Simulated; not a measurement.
**Al: single-point calculation**

Al (2 atoms in the cell), computed with DFT, RPBE, plane waves (420 eV) with PAW, scalar-relativistic, no spin polarisation.

It belongs to a series of runs on one base structure; here: volume × 0.88. Figures and captions count atoms from 1; the log counts them from 0 in places.

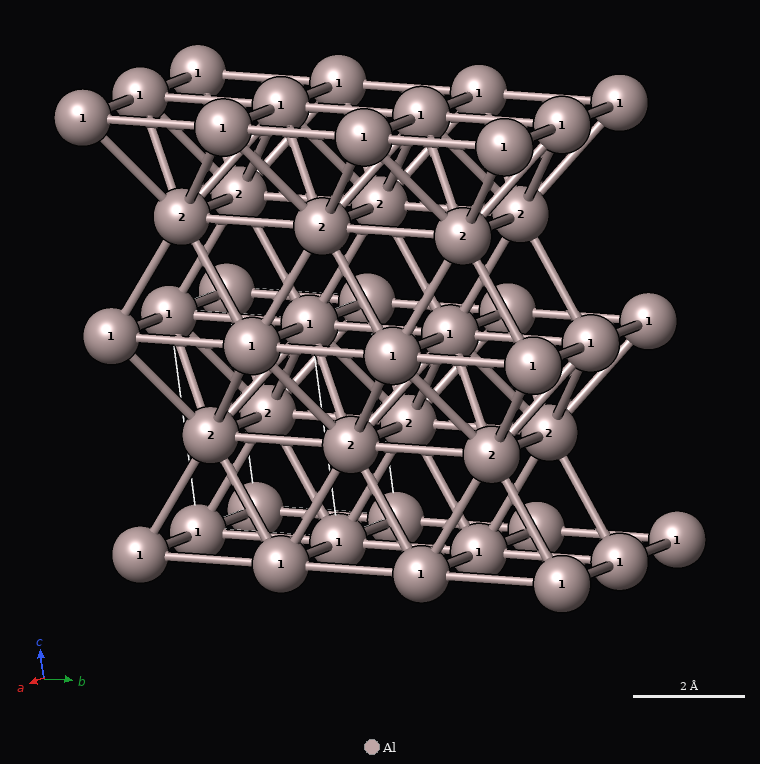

**Figure 1.** The structure (ball-and-stick view of the reduced cell, repeated 2 × 3 × 2, seen slightly off an axis; atoms are numbered from 1 in the order of the input).

### Results in brief

- outcome: converged
- space group (tolerance 0.01 Å): C2/c (15)
- electrons treated: 6
- free energy: −1080.5951 eV
- Fermi energy: 8.398 eV
- pressure: 11.55 GPa
- hardware: 2 threads of Arm Neoverse V1, 24 GiB of memory available, shared host
- wall time: 8.3 s (CPU time 16 s)
- peak memory: 0.53 GiB

The cell is under a pressure of 11.6 GPa at this level, so it is not at its equilibrium volume.

### The input
```yaml
crystal:
  lattice:
    - [-3.1824697012, 2.7888788641, 1.3222984194]
    - [2.7888788641, -3.1824697012, 1.3222984194]
    - [2.3121803497, 2.3121803497, -2.0431607584]
  atoms:
    - { symbol: Al, position: [0.9895291984, 0.0104708016, 0.0] }
    - { symbol: Al, position: [0.7604708016, 0.2395291984, 0.5] }
hamiltonian:
  xc: rpbe
  pseudopotentials:
    kind: paw
    paw:
      Al: "pseudopotentials/Al.paw"
basis:
  ecutwfc: 420
  fft_grid_basis: typed
kpoints:
  mp_grid: { grid: [18, 18, 12], shift: [0, 0, 0] }
magnetization:
  spin_polarized: false
scf:
  occupations: { method: fermi_dirac, width: 0.1 }
  lower_state_search: "off"
output:
  stress: true
```

### Log
```
Engine: dft, aarch64-unknown-linux-gnu
Pseudopotentials: kind: paw
Pseudopotential: Al, paw, valence charge 3, recommended cutoff 420 eV (normal), [file]
Functional definition: RPBE
  parameter kappa = 0.804
  parameter beta = 0.06672455060314922
  exchange = rpbe_x(kappa = kappa, mu = beta*pi^2/3)
  correlation = pbe_c(beta = beta)
Crystal: 2 atoms, lattice volume = 31.712 Å³
Basis set: ecut = 420 eV, 631 PW (Γ)
Bands: 7, of which v1, the nominal top of the filled ones, is band 3 counted from 1 (2 counted from 0)
Symmetry: 4 space group operations
Space group: C2/c (ITA 15), of the structure as read, at distance tolerance 3.2e-5 Å
k-points: 1037 of 3888
Non-local potential: Al, projectors of the file, l = 0: 2, l = 1: 2, l = 2: 1
PAW form: soft (Blöchl's): semilocal exchange-correlation on the pseudo side does not see the compensation charge
PAW frozen core: Al, regenerated for the run's functional, and the local potential with it (the file was generated under x = pbe(κ = 0.804, μ = 0.2195149727645171), c = pbe(β = 0.06672455060314922))
PAW one-centre angular grid: Al, 110 points (default); XC on 64 Gauss nodes
Initial density: superposition of atomic densities (neutral atoms: chi_scale 0, normalization atom), corrected by the library's trained network
Initial wavefunctions: pseudopotential atomic-orbital guess
Functional: x = rpbe, c = pbe(β = 0.06672455060314922)
SCF iter   1: F=—  HF=-1080.595146 eV  |F-HF|=—  |Δ(HF+E_count)|=         —  Δρ=1.66e-3  dr2=7.53e-4  ethr=1.77e-3  ⟨swp⟩=5.1  Hψ=58019  notcnv=0
preconditioner: auto → none  [metal: Δε(μ)=0.002 eV  Ē_g=9.276 eV  σ=0.100 eV  W_gap=0.01  n_scr=2 (ndim 8)  ℏωp=16.2 eV  f_vac=0.000  D(μ)=0.76/eV (n_scr^D=2)  sad-step TF]
SCF iter   2: F=—  HF=-1080.595138 eV  |F-HF|=—  |Δ(HF+E_count)|=   8.02e-6  Δρ=1.03e-3  dr2=3.11e-4  ethr=1.25e-5  ⟨swp⟩=1.3  Hψ=15973  notcnv=0
SCF iter   3: F=—  HF=-1080.595101 eV  |F-HF|=—  |Δ(HF+E_count)|=   3.69e-5  Δρ=4.73e-5  dr2=7.98e-7  ethr=5.18e-6  ⟨swp⟩=1.9  Hψ=9230  notcnv=0
SCF iter   4: F=—  HF=-1080.595100 eV  |F-HF|=—  |Δ(HF+E_count)|=   7.01e-7  Δρ=2.38e-5  dr2=6.47e-7  ethr=1.33e-8  ⟨swp⟩=2.2  Hψ=10355  notcnv=0
iter 5 did not close the SCF: its close was put off for the readings that it lacked (scf_convergence_deferred on its scf_iter line)
SCF iter   5: F=-1080.595100 eV  HF=-1080.595100 eV  |F-HF|=4.78e-9  |Δ(HF+E_count)|=   2.06e-7  Δρ=4.41e-6  dr2=9.01e-9  ethr=1.08e-8  ⟨swp⟩=2.0  Hψ=9190  notcnv=0
SCF iter   6: F=-1080.595100 eV  HF=-1080.595100 eV  |F-HF|=1.23e-11  |Δ(HF+E_count)|=   1.90e-9  Δρ=1.12e-6  dr2=3.36e-10  ethr=1.50e-10  ⟨swp⟩=1.8  Hψ=20825  notcnv=0
SCF 1 converged in 6 iterations: F = -1080.595100 eV  dr2 = 3.36e-10
  greatest PAW one-centre occupation: 0.455 electrons in one spin orbital (limit 2), on the Al atom at site 1 (counted from 0), in its partial waves of l = 0
SCF converged after 6 iterations
Free energy (F): -1080.595100 eV
Harris-Foulkes:  -1080.595100 eV  (|F-HF|=1.23e-11)
Internal energy: -1080.570005 eV  (E = F + TS)
E sigma→0 (E₀):  -1080.582553 eV
Entropy (-TS):   -0.025095 eV (-12.547 meV/atom)
Fermi energy:    8.397673 eV
--- Per-component energies (eV) ---
  E_band       = 22.978493
  E_kinetic    = 47.615564
  E_local      = 18.936402  (includes V_loc(G=0)·N_el)
  E_nonlocal   = 20.827085
  E_hartree    = 0.749119
  E_xc         = -80.435874
  E_vxc        = -58.672156  (∫ρ·V_xc dr)
  E_paw        = -940.610204  (= ΣΔE_a)
  E_vpaw       = -7.226634  (= ΣTr[D̂ρ^β])
  E_aug_tail   = -0.000003  (compensation charges beyond the density's cutoff)
  E_ewald      = -147.617572
  E_core_change = -0.034523  (= ΣΔE_core)
  E_smearing   = -0.025095  (= −TS)
  E_closure    = 0.000000  (closes the sum)
  Σ components = -1080.595100   (vs F -1080.595100, Δ=0.00e0)
--- Stress (GPa, compression-positive) ---
       11.590851      -0.383183      -0.047913
       -0.383183      11.590851      -0.047913
       -0.047913      -0.047913      11.478442
  P = ⅓ Tr σ = 11.5534 GPa (115.534 kbar)
```
